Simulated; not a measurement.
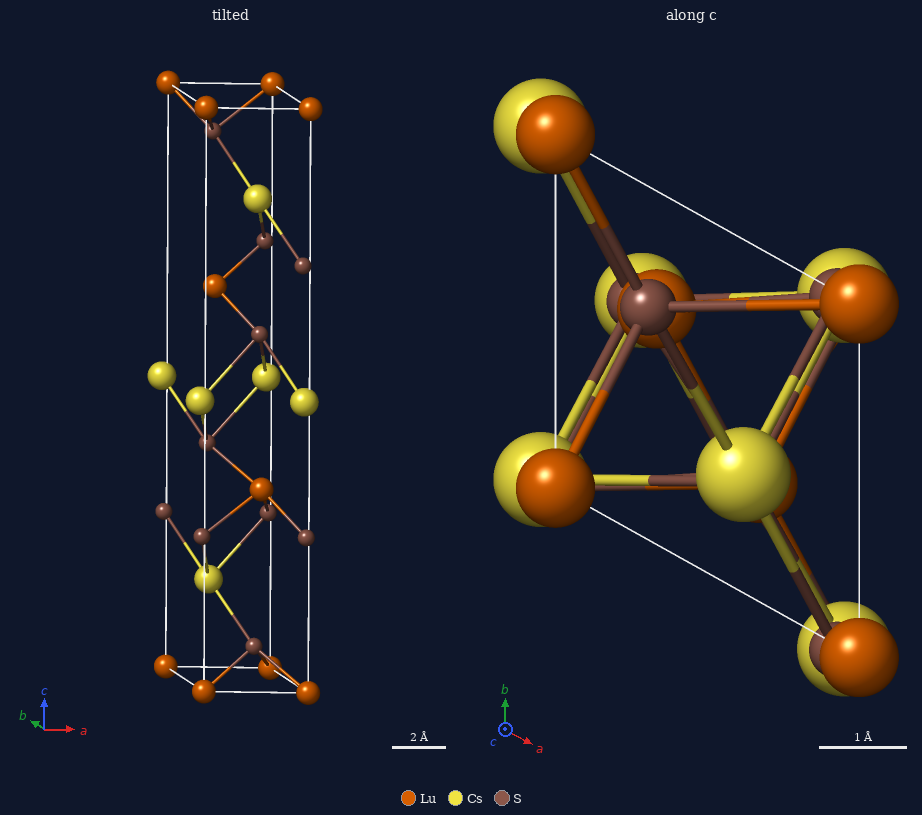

Crystal structure, ball-and-stick style, seen slightly off an axis and along the c axis. The frame is the drawn cell (a repeat of the simulation cell); atoms at its boundary are shown with their periodic copies. Cell: a = 4.03 Å, b = 4.09 Å, c = 23.08 Å, α = 90.65°, β = 88.34°, γ = 119.16°.

The structure is a generated cell, made by putting these elements into a known structure type (the compound may or may not exist in this form), with the atoms shaken; no relaxation was done. An electronic-structure calculation with the program was run on it.

Question: Caption:

Answer: It has the composition CsLuS2. There is no symmetry operation other than the lattice translations (P1). It is a distorted form of a rhombohedral (trigonal R) structure, space group R-3m (No. 166) within 0.60 Å: α-NaFeO₂ type. Cell content 3 Cs, 3 Lu, 6 S; Z = 3. Lu is coordinated by six S in a distorted octahedral arrangement at about 2.6 to 2.9 Å. Cs is coordinated by six S in a distorted octahedral arrangement at about 3.2 to 3.4 Å. The neighbours of S are three Lu and three Cs in a distorted octahedral arrangement (about 2.6 to 2.9 Å to Lu, 3.2 to 3.4 Å to Cs). With all bonds counted the structure is a three-dimensional framework. Leaving out the bonds to Cs, what remains is LuS2 layers parallel to (001).

Theory: DFT, PAW plane waves, r2SCAN. Numerical settings: a 500 eV plane-wave basis, k-points about 0.36 Å⁻¹ apart, Gaussian smearing of 0.16 eV, no spin polarisation.

Question: How large a gap does the method give, if there is one?

Answer: A semiconductor at this level, with a gap of 2.67 eV on the k-mesh.

Question: Predict the Bader charges.

Answer: Cs +0.78 e; Lu +2.02 e; S -1.40 e.

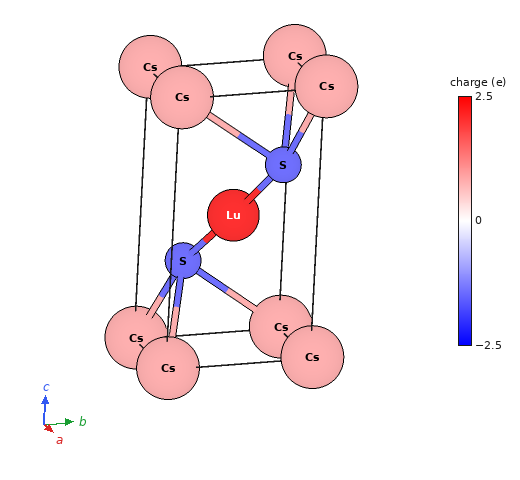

The atoms coloured by those charges. The run's cell of 4 atoms is drawn in a reduced setting, so axes and origin can differ from the first picture.

Question: Do the forces and the stress vanish for this geometry?

Answer: No. The largest force is 1.48 eV/Å, on S. The pressure is -0.4 GPa. The stress isn't hydrostatic: its largest component is 2.5 GPa in size.

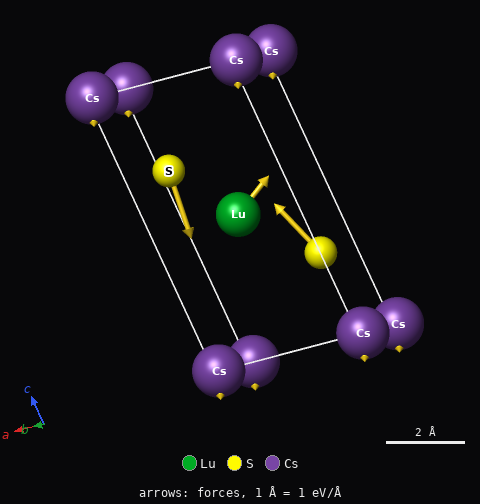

The forces as arrows. The run's cell of 4 atoms is drawn in a reduced setting, so axes and origin can differ from the first picture.

The run behind this (4 atoms in its input) needed 54 s on one thread (processor not recorded). The program was a development build.
